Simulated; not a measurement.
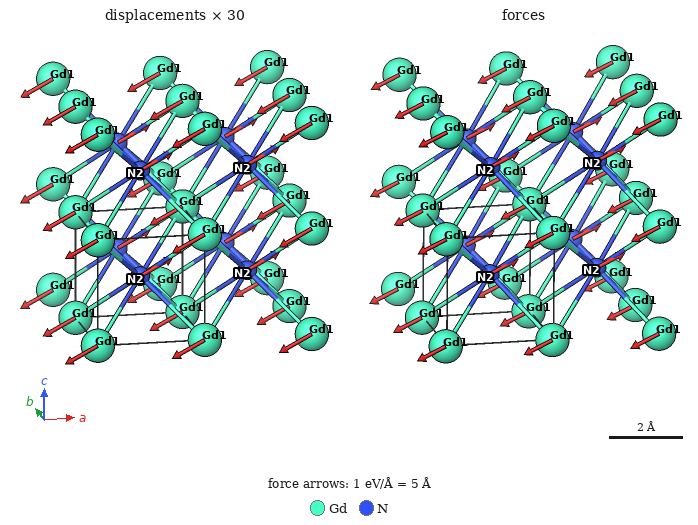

Left: a crystal of GdN (built on the CsCl type), with red arrows for the displacements applied to it (without the part that the change of the cell carries along). Right: the displaced structure with the computed forces. Besides, the cell is strained by +1.9 % roughly along [1 −3 0], +1.6 % along [1 0 3], −1.3 % roughly along [2 1 −1] (volume +2.2 %). A ball-and-stick model of the cell of the calculation, repeated 2 × 2 × 2 with one cell outlined, seen slightly off an axis.

These are results of an electronic-structure code, DFT r2SCAN, scalar-relativistic, plane waves, PAW, not measurements. Set-up: plane-wave cutoff 500 eV; k-point mesh 12 × 12 × 12; occupations gaussian; smearing width 0.05 eV; collinear spin.

Where do the forces point?

Answer. Atoms are displaced by 0.04 Å relative to the cell: Gd1 0.04 Å along [−2 0 −1], N2 0.04 Å along [2 0 1]. No relaxation follows. The energy rises by 1.6 meV per atom. Pressure: 0.1 GPa before, −3.1 GPa after. The principal stresses (compression positive) are 2.7 GPa roughly along a, −5.2 GPa along [0 2 3], −6.7 GPa along [1 3 −2]. The largest forces, 0.18 eV/Å, act on Gd1 and N2; on N2 it points along [2 0 1]. The forces point along the displacements, not back (cosine 1.00). The absolute magnetisation per cell goes from 7.22 to 7.24 μB (net moment 7.00 and 7.00 μB). Near-neighbour distances before and after: Gd–N 2.614 → 2.581 to 2.716 Å. The space group (tolerance 0.01 Å) goes from Pm-3m (No. 221) to P1 (No. 1).

Run times: of two timed runs behind this (r2SCAN single point; inputs of 2 atoms), the shorter took 10 s of wall time and the longer 3 min, on 2 threads of Arm Neoverse V2. Launch command: `dft run input.yaml --threads 2 --pin off --max-ram 2662MiB --backend cpu --events-out ev --progress --plain --runs-dir out`. The hosts were shared, so the times are rough. The program was a development build.
